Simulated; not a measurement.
System: Mo₃WSe₈, space group Pmm2 (No. 25) (cell built by us, not taken from a database).

The given structure:
```xyz
12
Lattice="3.3041 0.0000 0.0000 0.0000 13.1047 0.0000 0.0000 0.0000 5.7239" Properties=species:S:1:pos:R:3 pbc="T T T"
Mo    0.0000    6.5524    4.7699
Mo    1.6520    0.0000    3.8222
Se    1.6520    8.2098    3.8159
Se    0.0000    1.6622    4.7711
Se    1.6520    4.8950    3.8159
Se    0.0000   11.4426    4.7711
Mo    1.6520    6.5524    1.9080
W     0.0000    0.0000    0.9472
Se    0.0000    8.2099    0.9538
Se    1.6520    1.6586    1.9072
Se    0.0000    4.8949    0.9538
Se    1.6520   11.4462    1.9072
```

How it was computed, with an electronic-structure code: Born effective charges by linear response at the zone centre, in units of the proton charge, Cartesian axes of the given cell; DFT, r2SCAN, plane waves, PAW. Level: r2SCAN, no spin polarisation.

periodic directions 3; potentials PAW; wave cutoff 500 eV; k mesh 6×2×4.

Predict the mean Born effective charge of each atom. The cases: Mo 1; Mo 2; Se 1; Se 2; Se 3; Se 4; Mo 3; W; Se 5; Se 6; Se 7; Se 8.

The largest in size is that of Mo 2, −1.50 e, and the charges add up to 0.00 e. Mo 2 is the most anisotropic: its diagonal components run from −1.92 to −0.91 e. The Born charge xx, in e, is −1.625 for Mo 1, −1.686 for Mo 2, 0.813 for Se 1, 0.742 for Se 2, 0.813 for Se 3, 0.742 for Se 4, −1.620 for Mo 3, −1.029 for W, 0.809 for Se 5, 0.615 for Se 6, 0.809 for Se 7 and 0.615 for Se 8. The Born charge zz, in e, is −1.624 for Mo 1, −1.920 for Mo 2, 0.809 for Se 1, 0.779 for Se 2, 0.809 for Se 3, 0.779 for Se 4, −1.616 for Mo 3, −0.743 for W, 0.810 for Se 5, 0.553 for Se 6, 0.810 for Se 7 and 0.553 for Se 8.

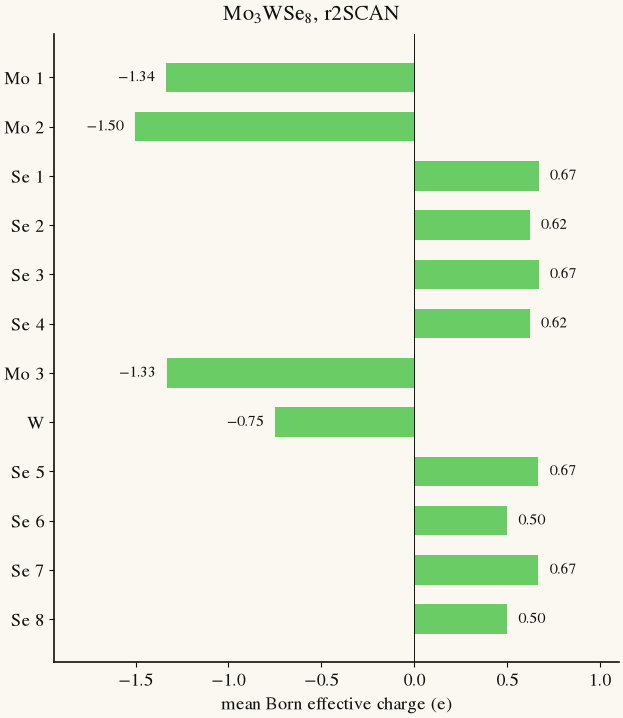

Note: empty bands loosely converged; reference bands not vouched for.

Time and hardware: the run behind this (12 atoms in its input) took 5 min (wall time) on one NVIDIA H100 GPU, with 2 threads of AMD EPYC 7R13 (Zen 3). The host was shared, so the time is rough. The program was a development build.
